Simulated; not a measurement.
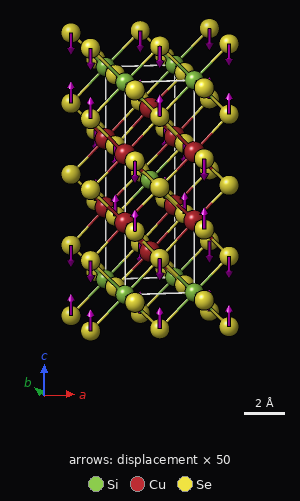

A relaxation of solid Cu$_{2}$SiSe$_{3}$ (built on the NaPr2Se3-71 type type). The starting structure is drawn; purple arrows show the displacements (the part carried along by the change of the cell is left out), 50 times their true length.

The picture is a ball-and-stick view of the conventional cell (2 times the calculation's cell), seen slightly off an axis. Lengths and directions refer to the drawn axes.

Theory: DFT, r2SCAN+rVV10, plane waves, PAW.

Input
```yaml
crystal:
  lattice:
    - [-1.8010056099, 2.5392194319, 5.4861056887]
    - [1.8010056099, -2.5392194319, 5.4861056887]
    - [1.8010056099, 2.5392194319, -5.4861056887]
  atoms:
    - { symbol: Si, position: [0.0, 0.0, 0.0] }
    - { symbol: Cu, position: [0.6615675729, 0.6615675729, 0.0] }
    - { symbol: Cu, position: [0.3384324271, 0.3384324271, 0.0] }
    - { symbol: Se, position: [0.5, 0.0, 0.5] }
    - { symbol: Se, position: [0.16575444, 0.66575444, 0.5] }
    - { symbol: Se, position: [0.83424556, 0.33424556, 0.5] }
kpoints:
  mp_grid: { grid: [8, 8, 8] }
hamiltonian:
  xc: r2scan
  dispersion: rvv10
scf:
  occupations: { method: fermi_dirac, width: 0.03 }
relax:
  f_tol: 0.01
  cell: {}
  max_steps: 120
```

Run as
```bash
dft run input.yaml --threads 2 --pin off --max-ram 2211MiB --backend cpu --events-out ev --progress --plain --runs-dir out
```

Question: What did the optimiser do to the structure, and how much energy did it gain?

Answer: The largest moves relative to the cell, 0.024 Å, are those of Se5 and Se6. Se5 goes along −c. Cu and Si stay in place. Cell: a 3.602 → 3.637 Å (+1.0 %), b 5.078 → 5.091 Å (+0.2 %), c 10.972 → 11.054 Å (+0.7 %). Volume +2.0 %. Among the contacts that change: Cu2–Se6 2.614 → 2.654 Å, Cu2–Se4 2.527 → 2.549 Å, Si1–Se4 2.539 → 2.546 Å, Cu2–Se5 2.540 → 2.546 Å. The space group stays Immm (No. 71). After 4 accepted moves (5 points after the start) the energy has fallen by 2.6 meV per atom. The largest force component goes from 0.15 to 0.0022 eV/Å. Pressure: 1.87 GPa at the start and 0.01 GPa at the end. At 1 point the geometry stayed and the basis and grid were re-selected for the new cell (energy shift of 0.1 meV per atom at most each time).

Timing: the r2SCAN+rVV10 relaxation behind this (6 atoms in its input) took 3.6 min of wall time on 2 threads of Arm Neoverse V2, with a peak memory of 1.1 GiB. The host was shared, and the program was a development build.
